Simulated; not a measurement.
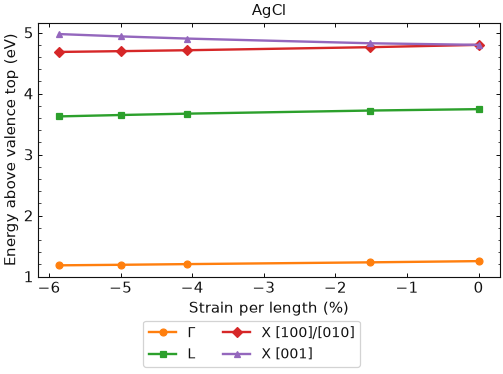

Lowest conduction level at each named k point, counted from the valence-band top at Γ.

System: zincblende AgCl, space group F-43m, 2 atoms in the primitive cell, relaxed with r2SCAN; unstrained, cubic a = 5.987 Å. The cell is strained biaxially in the xy plane; the length along z is relaxed again with r2SCAN. Points keep the names of the unstrained cell; those that the strain makes unlike carry their directions on the cubic axes x, y, z. Method: PBE, built-in PAW set, no spin polarisation, no spin-orbit coupling, 8×8×8 k mesh, 420 eV cutoff.

Question: How does the strain split the X points of the conduction band?

Answer: Unstrained, the X points are equivalent. At −5.86 % the lowest conduction level is 4.68 eV at X [100]/[010] and 4.98 eV at X [001] above the valence top, a splitting of 0.29 eV, or 50 meV for each 1 % of strain on average.

Question: Which of these conduction levels is lowest, and does that change?

Answer: The lowest is the one at Γ, over the whole range, so among these points the gap stays direct.

The values:
| strain | Γ (eV) | L (eV) | X [100]/[010] (eV) | X [001] (eV) |
| --- | --- | --- | --- | --- |
| −5.86 % | 1.18 | 3.63 | 4.68 | 4.98 |
| −5 % | 1.19 | 3.65 | 4.70 | 4.94 |
| −4.07 % | 1.20 | 3.67 | 4.71 | 4.90 |
| −1.51 % | 1.23 | 3.72 | 4.76 | 4.82 |
| 0 % | 1.25 | 3.74 | 4.80 | 4.80 |

The strain splits the threefold valence top at Γ, and levels count from its highest part. LDA, GGA and most meta-GGA functionals understate gaps. The usual form of AgCl is rocksalt.

Run times: 5 timed runs behind this (PBE single point; inputs of 2 atoms) needed 0.94 to 2.8 s of wall time each (median 1.5 s), on 2 to 4 threads (processor not recorded). Launch command of the longest: `dft run input.yaml --threads 2 --pin off --max-ram 2211MiB --backend cpu --events-out ev --progress --plain --runs-dir out`. The program was a development build.
